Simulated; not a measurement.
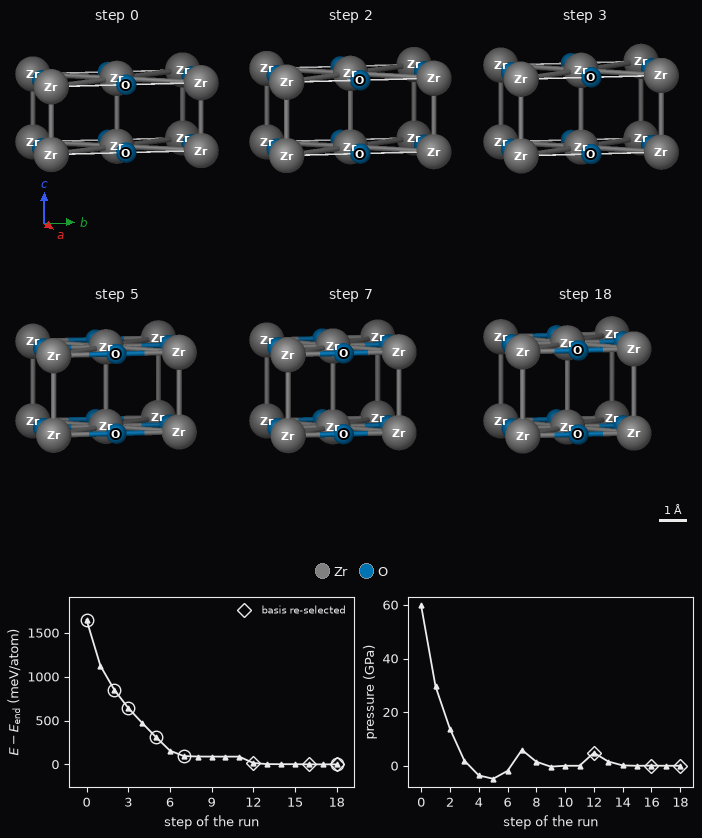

Frames of a relaxation of a crystal of ZrO (a generated structure, set up in Cmmm), marked on the history of the run. The picture is a ball-and-stick view of the conventional cell (2 times the calculation's cell), seen slightly off an axis. Lengths and directions refer to the drawn axes.

The run lets cell and atoms move.

Level of theory: Kohn-Sham DFT of a periodic cell, HSE03, built-in PAW.

Input file:
```yaml
crystal:
  lattice:
    - [1.82663986, -2.91884927, 0.0]
    - [1.82663986, 2.91884927, 0.0]
    - [0.0, 0.0, 2.61993837]
  atoms:
    - { symbol: Zr, position: [0.0, 0.0, 0.0] }
    - { symbol: O, position: [0.5, 0.5, 0.0] }
hamiltonian:
  xc: { exchange: pbe, correlation: pbe, exx: { coeff: 0.25, omega: 0.3 } }
  pseudopotentials: { kind: paw }
kpoints:
  mp_grid: { grid: [5, 5, 5] }
scf:
  occupations: { method: fermi_dirac, width: 0.05 }
output:
  forces: true
  stress: true
  eigenvalues: true
relax:
  f_tol: 0.01
  max_steps: 40
  cell: { stress_tol: 0.05 }
```

Q: What happens along the run?

A: The atoms keep their places relative to the cell (all moves are under 0.005 Å). Cell: a 3.653 → 4.332 Å (+18.6 %), b 5.838 → 4.332 Å (−25.8 %), c 2.620 → 3.243 Å (+23.8 %). Volume +9.0 %. Some distances before and after: O–Zr 2.919 → 2.166 Å, Zr–Zr 2.620 → 3.243 Å, Zr–Zr 3.443 → 3.063 Å, O–Zr 1.827 → 2.166 Å. New near contacts form, among them: O–Zr (2.92 → 2.17 Å). The space group (tolerance 0.01 Å) goes from Cmmm (No. 65) to P4/mmm (No. 123). Over 15 accepted moves (18 points after the start) the energy falls by 1648 meV per atom. All forces vanish by symmetry, so only the cell relaxes. Pressure: 59.79 GPa at the start and 0.01 GPa at the end. The SCF was repeated 3 times at an unchanged geometry on a basis and grid sized afresh for the cell, which shifted the energy by 72.8 meV per atom at most. Energy changes below include the shifts from bases selected anew. From step 0 to 2: volume +14.3 %, energy −798 meV per atom. From step 2 to 3: volume +1.8 %, energy −206 meV per atom. From step 3 to 5: volume −4.6 %, energy −333 meV per atom. From step 5 to 7: volume −8.2 %, energy −216 meV per atom. From step 7 to 18: volume +6.9 %, energy −94.2 meV per atom.

```csv
step,"E − E(0), meV/atom","pressure, GPa","volume, Å³/atom",note
0,0.00,59.79,13.969,
1,-524.56,29.61,15.115,
2,-798.18,13.80,15.970,
3,-1004.43,1.95,16.258,
4,-1175.14,-3.57,15.982,
5,-1337.54,-4.85,15.515,
6,-1490.96,-1.91,14.874,
7,-1553.75,5.92,14.238,
8,-1558.62,1.52,14.443,
9,-1559.59,-0.32,14.598,
10,-1559.86,0.01,14.573,
11,-1559.86,0.00,14.575,
12,-1632.71,4.85,14.575,"same geometry, new basis"
13,-1644.98,1.58,14.974,
14,-1646.14,0.14,15.175,
15,-1646.10,-0.01,15.204,
16,-1647.91,0.05,15.204,"same geometry, new basis"
17,-1647.90,0.00,15.219,
18,-1647.94,0.01,15.219,"same geometry, new basis"
```

Limits of the set-up: the k-point mesh may be coarse for a cell with partly filled bands; without a dispersion correction the spacing of layers or molecules that only dispersion holds together is unreliable.

Run time: the HSE03 cell relaxation behind this (2 atoms in its input) needed 5 min of wall time on one NVIDIA H100 GPU, with 2 threads of AMD EPYC 7R13 (Zen 3). The host was shared, and the program was a development build.
